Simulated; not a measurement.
## Al49O72 (charge +1): single-point calculation (part 2 of 2)

The same run, continued: Al49O72 (defect cell, 121 atoms in the cell, total charge +1); DFT, HSE06, PAW, plane waves; cutoff 420 eV, 1×1×1 k-mesh, Fermi–Dirac smearing of 0.01 eV.

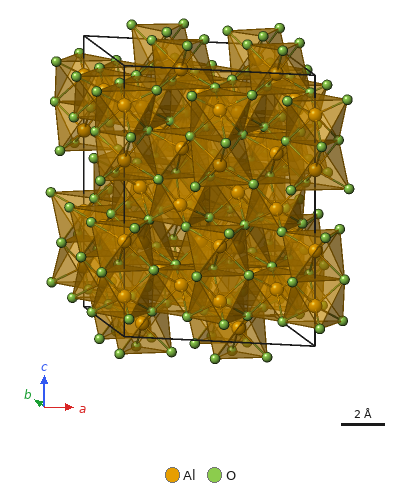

Figure 1. The structure (polyhedral view of the cell of the calculation, seen slightly off an axis; polyhedra are completed across the faces of the cell).

Output, continued
```
--- Per-component energies (eV) ---
  E_band       = -197.805057
  E_kinetic    = 14317.090007
  E_local      = -23876.269872  (includes V_loc(G=0)·N_el)
  E_nonlocal   = 3811.895821
  E_hartree    = 8920.210772
  E_xc         = -5965.795308
  E_vxc        = -6710.595943  (∫ρ·V_xc dr)
  E_exx        = -1639.339908  (= α·E_x^exact, valence–valence)
  E_paw        = -34151.456858  (= ΣΔE_a)
  E_vpaw       = -2301.850867  (= ΣTr[D̂ρ^β])
  E_aug_tail   = 0.180958  (compensation charges beyond the density's cutoff)
  E_ewald      = -28804.977203
  E_core_change = -4.117066  (= ΣΔE_core)
  E_smearing   = -0.000000  (= −TS)
  E_closure    = -0.000044  (closes the sum)
  E_deformation_potential = 18.824570  (in the stress; not in F)
  Σ components = -67392.578700   (vs F -67392.578700, Δ=0.00e0)
--- Forces (eV/Å), atoms counted from 1 ---
  atom   1  Al    -0.01445542    -0.02175243    -0.03130448
  atom   2  Al    -0.00550637     0.02882488    -0.03199935
  atom   3  Al    -0.00192575     0.00172302    -0.02427857
  atom   4  Al     0.02625431    -0.00657231    -0.03455748
  atom   5  Al    -0.00858753    -0.00791564    -0.03599678
  atom   6  Al    -0.00387756     0.00105976    -0.01646107
  atom   7  Al     0.01121163    -0.00237103    -0.03525241
  atom   8  Al    -0.00324436     0.01021418    -0.03673867
  atom   9  Al    -0.04546046     0.01030198     0.05253655
  atom  10  Al    -0.00180875     0.00042090     0.04286148
  atom  11  Al     0.03502162    -0.05294409     0.04489467
  atom  12  Al     0.04122933     0.02372556     0.05908643
  atom  13  Al    -0.01661152     0.08881516    -0.11986273
  atom  14  Al    -0.00480810    -0.00130607    -0.08796865
  atom  15  Al    -0.06644456    -0.05882703    -0.11840254
  atom  16  Al     0.07420178    -0.01759733    -0.11984599
  atom  17  Al    -0.00786838     0.01904633    -0.02846871
  atom  18  Al     0.00179808    -0.01589666    -0.02431589
  atom  19  Al     0.01276150     0.00106437    -0.02418623
  atom  20  Al     0.00067121     0.00936157    -0.24842017
  atom  21  Al    -0.00638901    -0.00688663     0.04329706
  atom  22  Al     0.00200848    -0.00026189     0.03569710
  atom  23  Al     0.00278148     0.00371395     0.03762445
  atom  24  Al    -0.00452752    -0.00293515     0.01433437
  atom  25  Al    -0.01376640    -0.00648070     0.03594023
  atom  26  Al     0.01073665    -0.00720467     0.03219472
  atom  27  Al     0.00193335     0.01498587     0.03003020
  atom  28  Al     0.00082543    -0.00160228     0.05513561
  atom  29  Al    -0.01013068    -0.01458444    -0.02302329
  atom  30  Al     0.01841719    -0.00065479    -0.02298346
  atom  31  Al    -0.00920100     0.01752207    -0.02486192
  atom  32  Al    -0.00096729    -0.00121821    -0.01119165
  atom  33  Al     0.04116917    -0.05451955    -0.00615696
  atom  34  Al    -0.07453037    -0.00883445    -0.00607969
  atom  35  Al     0.00176002    -0.00044940    -0.03521207
  atom  36  Al     0.03115001     0.06800905    -0.00498545
  atom  37  Al     0.07520304     0.00713899    -0.04611621
  atom  38  Al    -0.02873475    -0.06897430    -0.04049767
  atom  39  Al    -0.00089734    -0.00471691    -0.04692534
  atom  40  Al    -0.02939325     0.06918129    -0.05098775
  atom  41  Al    -0.00191447    -0.00044537     0.04818223
  atom  42  Al     0.00086850     0.00206201     0.04884065
  atom  43  Al     0.00126283    -0.00178684     0.04653718
  atom  44  Al     0.00296610    -0.00274837     0.04704799
  atom  45  Al    -0.01168779    -0.00832653     0.05371824
  atom  46  Al     0.00114616    -0.00134515     0.03919397
  atom  47  Al     0.00853132    -0.00461433     0.05390573
  atom  48  Al     0.00390701     0.01085328     0.05098146
  atom  49  Al    -0.03381475    -0.05535791     0.03025488
  atom  50  O      0.01787095     0.00760391    -0.01107603
  atom  51  O      0.01190032     0.00117630    -0.01136548
  atom  52  O      0.02130815     0.00240814     0.00406608
  atom  53  O     -0.11349756     0.05429163     0.11019803
  atom  54  O     -0.00168680    -0.01349070    -0.00403167
  atom  55  O      0.07725291    -0.02451379    -0.01246742
  atom  56  O     -0.00107993    -0.01042297    -0.01086918
  atom  57  O     -0.00422617    -0.01769837     0.00675200
  atom  58  O     -0.01385176     0.00672462    -0.00435966
  atom  59  O     -0.01067005     0.01528866    -0.01186422
  atom  60  O     -0.00385068     0.01329809    -0.00704015
  atom  61  O      0.01393923    -0.12878530     0.10738325
  atom  62  O      0.07975892     0.05931255     0.07590250
  atom  63  O     -0.00519364    -0.01892547    -0.00688412
  atom  64  O      0.00834528    -0.01262398    -0.00017118
  atom  65  O      0.00246469     0.00763155    -0.01246844
  atom  66  O     -0.01732687     0.00966836     0.00903397
  atom  67  O     -0.00836508     0.01107003     0.00127537
  atom  68  O     -0.01255398     0.00755427    -0.01165784
  atom  69  O     -0.05876732    -0.05116901    -0.01562297
  atom  70  O      0.02052613     0.02274016    -0.02889176
  atom  71  O     -0.04030321    -0.01131793     0.05447380
  atom  72  O     -0.00034624    -0.03326750    -0.00575271
  atom  73  O     -0.13632088    -0.04443256    -0.07876858
  atom  74  O      0.01789968    -0.04623516    -0.01945405
  atom  75  O      0.02731536     0.00568174     0.02398128
  atom  76  O      0.02162450    -0.01806443     0.04183214
  atom  77  O      0.06796395     0.18863134     0.18035645
  atom  78  O     -0.02487417    -0.00166591     0.04555241
  atom  79  O     -0.00398723    -0.02409450     0.01818552
  atom  80  O      0.07631697    -0.14214699     0.21725806
  atom  81  O     -0.03343471     0.00901669    -0.00675603
  atom  82  O      0.00388869    -0.00475158    -0.00179320
  atom  83  O     -0.01561591    -0.01375057    -0.00591541
  atom  84  O     -0.00471520    -0.01783653    -0.01705372
  atom  85  O      0.00780610    -0.04726189    -0.00241143
  atom  86  O      0.01090006    -0.00700946    -0.00332306
  atom  87  O     -0.00619867    -0.02791434    -0.00176300
  atom  88  O     -0.01496448     0.02774490    -0.05769541
  atom  89  O     -0.00409061    -0.01615909    -0.01928902
  atom  90  O     -0.01929291     0.08176644    -0.00952739
  atom  91  O      0.01809258     0.00561762     0.00768891
  atom  92  O      0.01205264     0.00391740    -0.00594937
  atom  93  O      0.01758034    -0.00244017     0.00168088
  atom  94  O      0.02867345    -0.03084542     0.05068287
  atom  95  O      0.09697437    -0.09470671    -0.07913349
  atom  96  O      0.03352624     0.03410902    -0.00904690
  atom  97  O     -0.01707105     0.00883921    -0.00926640
  atom  98  O      0.05101024     0.15241008    -0.10736828
  atom  99  O      0.01090575    -0.03102964    -0.01575814
  atom 100  O     -0.04281284     0.01159597    -0.01140036
  atom 101  O      0.01360354     0.03591775     0.05212157
  atom 102  O     -0.17538883    -0.02188853     0.19840442
  atom 103  O     -0.02853360     0.03006199     0.02105936
  atom 104  O      0.01855041     0.02931257    -0.02183816
  atom 105  O      0.00848063     0.01384433     0.03137049
  atom 106  O      0.03839668     0.03216659     0.00027093
  atom 107  O      0.02115712    -0.00556617    -0.00225955
  atom 108  O      0.00543027     0.01041499    -0.00047874
  atom 109  O      0.01831098     0.00579120    -0.01580917
  atom 110  O     -0.02480888     0.02106719     0.00344477
  atom 111  O      0.03165114     0.00653044    -0.06329607
  atom 112  O     -0.01484901    -0.00170673    -0.00289027
  atom 113  O     -0.01285606     0.00775975    -0.01711878
  atom 114  O      0.01563601     0.00469032    -0.00772650
  atom 115  O      0.03075895     0.00876523     0.00433518
  atom 116  O      0.00403101     0.01016765    -0.00413798
  atom 117  O     -0.01853706    -0.03576999    -0.06551197
  atom 118  O     -0.01354752     0.01199254    -0.01356767
  atom 119  O     -0.00513668     0.01730972    -0.00429577
  atom 120  O     -0.04550074     0.01741591     0.00263840
  atom 121  O     -0.00894958    -0.00274745    -0.00063816
  max |Σ_I F_I| component: 6.02e-4 eV/Å
--- Charged-cell corrections in eV (Makov–Payne, q = +1.000 e, ε = 10.000) ---
  F (periodic)     = -67392.578700  (uncorrected; the corrections below are reported, never added to it)
  E_corr1          = +0.193398  (monopole, q²α_M/2εL)
  F Makov-Payne    = -67392.385302  (F + E_corr1; no measured alignment; for a localised charge, not one spread in a band: unchecked)
--- Band table (eV) ---
  k-point 0: bands = ["-14.1779", "-13.9329", "-13.8605", "-13.8130", "-13.6365", "-13.5610", "-13.4465", "-13.2438", "-13.1764", "-13.1616", ... 200 levels left out ..., "4.7755", "4.8176", "4.8310", "4.8626", "4.8742", "4.8905", "4.9173", "4.9269", "4.9556", "4.9745", "4.9917", "5.0200", "5.0304", "5.0424", "5.0655", "5.0861", "5.1034", "5.1195", "5.1306", "5.1455", "5.1626", "5.1888", "5.2142", "5.2455", "5.2517", "5.2686", "5.2796", "5.2906", "5.3277",
      "5.3388", "5.3662", "5.3821", "5.3927", "5.4345", "5.4671", "5.4951", "5.5068", "5.5282", "5.5330", "5.5611", "5.5784", "5.6037", "5.6126", "5.6401", "5.6548", "5.6794", "5.7009", "5.7208", "5.7321", "5.7526", "5.7743", "5.7864", "5.8103", "5.8416", "5.8689", "5.8828", "5.8958", "5.9149", "5.9358", "5.9563", "5.9846", "6.0177", "6.0412", "6.0542", "6.0924", "6.1035", "6.1397", "6.1710", "6.1908",
      "6.2099", "6.2492", "6.2744", "6.3062", "6.3153", "6.3421", "6.4003", "6.4420", "6.5680", "12.1294", "15.5396", "16.1555", "16.3446", "16.3784", "16.7314", "16.9252", "17.0956", "17.2772", "17.3842", "17.5001", "17.6120", "17.6704", "17.7502", "17.8155", "17.8761", "17.9575", "18.0093", "18.0672", "18.0803", "18.1528", "18.1744", "18.2244", "18.2343", "18.3063", "18.3220", "18.3781", "18.4102", "18.4623", "18.5071", "18.5575",
      "18.5922", "18.6148", "18.6541", "18.6967", "18.7212", "18.7566", "18.7923", "18.8269", "18.8464", "18.8843", "18.9074", "18.9182", "18.9581", "18.9884", "19.0171", "19.0410", "19.0694", "19.0806", "19.1172", "19.1603", "19.1905", "19.2318", "19.2479", "19.2778", "19.3125", "19.3316", "19.3696", "19.4248", "19.4574", "19.5349", "19.5678", "19.6153", "19.7082", "19.7906", "19.8165", "19.8508", "19.9169", "19.9685", "19.9931", "20.0304",
      "20.0714", "20.1052", "20.1503", "20.2009", "20.2244", "20.3045", "20.3378", "20.3909", "20.4148", "20.4871", "20.5285", "20.6134", "20.6815", "20.7428", "20.7934", "20.8149", "20.8483", "20.9058", "20.9284", "20.9685", "21.0625", "21.0972", "21.1366", "21.1962", "21.2428", "21.2942", "21.3372", "21.3692", "21.4106", "21.4644", "21.4920", "21.5185", "21.5375", "21.6067", "21.6293", "21.6549", "21.6806", "21.7265", "21.7604", "21.7908",
      "21.8107", "21.8671", "21.8990", "21.9337", "21.9556", "22.0182", "22.0388", "22.0638", "22.0865", "22.1263", "22.1698"]
--- Löwdin populations: 121 sites ---
  site symbol       q [e]
     0     Al      1.6508
     1     Al      1.6510
     2     Al      1.6510
     3     Al      1.6510
     4     Al      1.6500
     5     Al      1.6485
     6     Al      1.6499
     7     Al      1.6500
     8     Al      1.6559
     9     Al      1.6486
    10     Al      1.6557
    11     Al      1.6599
    12     Al      1.6539
    13     Al      1.6519
    14     Al      1.6525
    15     Al      1.6549
    16     Al      1.6546
    17     Al      1.6542
    18     Al      1.6526
    19     Al      2.1199
    20     Al      1.6572
    21     Al      1.6566
    22     Al      1.6554
    23     Al      1.6419
    24     Al      1.6548
    25     Al      1.6556
    26     Al      1.6553
    27     Al      1.6895
    28     Al      1.6502
    29     Al      1.6494
    30     Al      1.6498
    31     Al      1.6438
    32     Al      1.6437
    33     Al      1.6438
    34     Al      1.6534
    35     Al      1.6445
    36     Al      1.6473
    37     Al      1.6462
    38     Al      1.6543
    39     Al      1.6494
    40     Al      1.6544
    41     Al      1.6543
    42     Al      1.6534
    43     Al      1.6540
    44     Al      1.6538
    45     Al      1.6557
    46     Al      1.6539
    47     Al      1.6533
    48     Al      2.0427
    49      O      6.8245
    50      O      6.8214
    51      O      6.8241
    52      O      6.8153
    53      O      6.8252
    54      O      6.8263
    55      O      6.8240
    56      O      6.8265
    57      O      6.8233
    58      O      6.8244
    59      O      6.8219
    60      O      6.8160
    61      O      6.8155
    62      O      6.8247
    63      O      6.8235
    64      O      6.8211
    65      O      6.8260
    66      O      6.8252
    67      O      6.8248
    68      O      6.8260
    69      O      6.8190
    70      O      6.8312
    71      O      6.8222
    72      O      6.7933
    73      O      6.8213
    74      O      6.8277
    75      O      6.8300
    76      O      6.8491
    77      O      6.8307
    78      O      6.8280
    79      O      6.8415
    80      O      6.8206
    81      O      6.8233
    82      O      6.8259
    83      O      6.8271
    84      O      6.8259
    85      O      6.8250
    86      O      6.8296
    87      O      6.8227
    88      O      6.8217
    89      O      6.8270
    90      O      6.8263
    91      O      6.8241
    92      O      6.8252
    93      O      6.8309
    94      O      6.7935
    95      O      6.8236
    96      O      6.8190
    97      O      6.7931
    98      O      6.8188
    99      O      6.8226
   100      O      6.8290
   101      O      6.8431
   102      O      6.8291
   103      O      6.8201
   104      O      6.8296
   105      O      6.8261
   106      O      6.8259
   107      O      6.8235
   108      O      6.8272
   109      O      6.8302
   110      O      6.8225
   111      O      6.8255
   112      O      6.8221
   113      O      6.8216
   114      O      6.8301
   115      O      6.8249
   116      O      6.8225
   117      O      6.8269
   118      O      6.8256
   119      O      6.8262
   120      O      6.8233
  spilling = 0.008358 (of n_electrons = 578.000000)
```

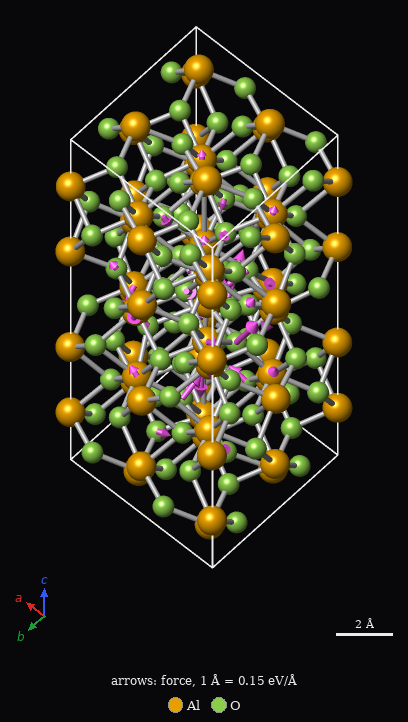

Figure 2. Forces on the atoms as pink arrows (ball-and-stick view of the cell of the calculation, seen at an oblique angle); the smallest are left out. The largest act on O77, O80, O102 (0.27 eV/Å); Al20 (0.25 eV/Å); O98 (0.19 eV/Å); O53, O61 (0.17 eV/Å), among others. Atoms are counted from 1 in the order of the input and aren't labelled in the picture. 

Key numbers

| quantity | value |
| --- | --- |
| outcome | converged |
| electrons treated | 578 |
| free energy | −67392.5787 eV |
| Fermi energy | 13.834 eV |
| largest force (length of the vector) | 0.271 eV/Å |
| hardware | 7 threads of Arm Neoverse-V2, 28 GiB of memory available, shared host |
| wall time | 9.4 min (CPU time 63 min) |
| peak memory | 7.6 GiB |

The k-point mesh may be coarse for a cell of this size, so the results may not be converged.
